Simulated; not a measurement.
System: TbP.

```yaml
crystal:
  lattice:
    - [5.62537, 2.81269, 2.81269]
    - [2.81269, 5.62537, 2.81269]
    - [2.81269, 2.81269, 5.62537]
  atoms:
    - { symbol: Tb, position: [0.00000, 0.00000, 0.00000] }
    - { symbol: Tb, position: [0.50000, 0.50000, 0.50000] }
    - { symbol: P, position: [0.25000, 0.25000, 0.25000] }
    - { symbol: P, position: [0.75000, 0.75000, 0.75000] }
```

Space group Fm-3m; built by placing these elements on a known structure type; computed pressure about 3 GPa in this cell; the SCF solution may not be the lowest one; Hubbard U of 5.48 eV on Tb f only; site moments Tb: +6.0 μB (×2) in one cell of 4 atoms, with smaller moments on P (up to −0.08 μB) (parallel moments (a ferromagnetic arrangement) in this solution); spin-polarised.

These are results of an electronic-structure code, DFT, PAW plane waves, PBE+U, not measurements.

> Predict the electron localisation function between the atoms.

Tb–P (2.81 Å): the ELF peaks at about 0.85 in the valence shell of P, 0.9 Å from its nucleus, and drops to about 0.20 between the two atoms.

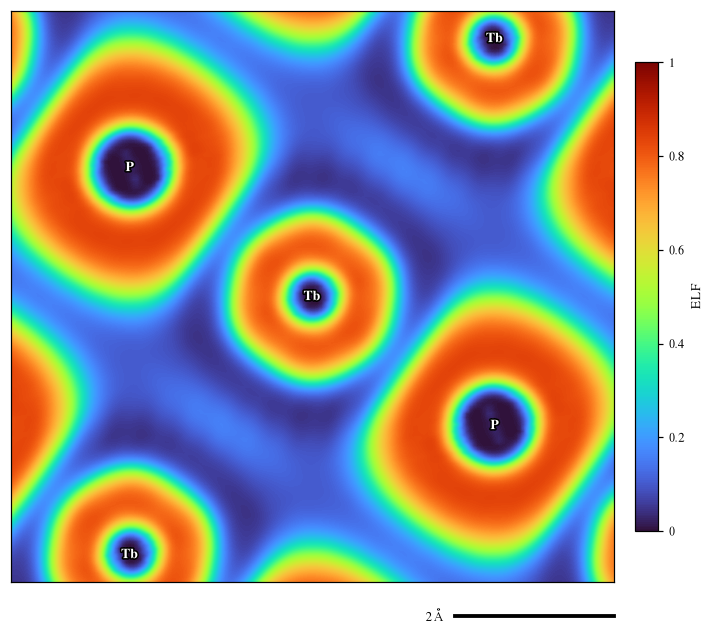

Computed electron localisation function on the (011̄) plane of the calculation cell. 

In a PAW calculation such maps are meaningful between the atoms, not at the nuclei.

The run behind this (4 atoms in its input) took 24 s of wall time on one thread (processor not recorded). The program was a development build.
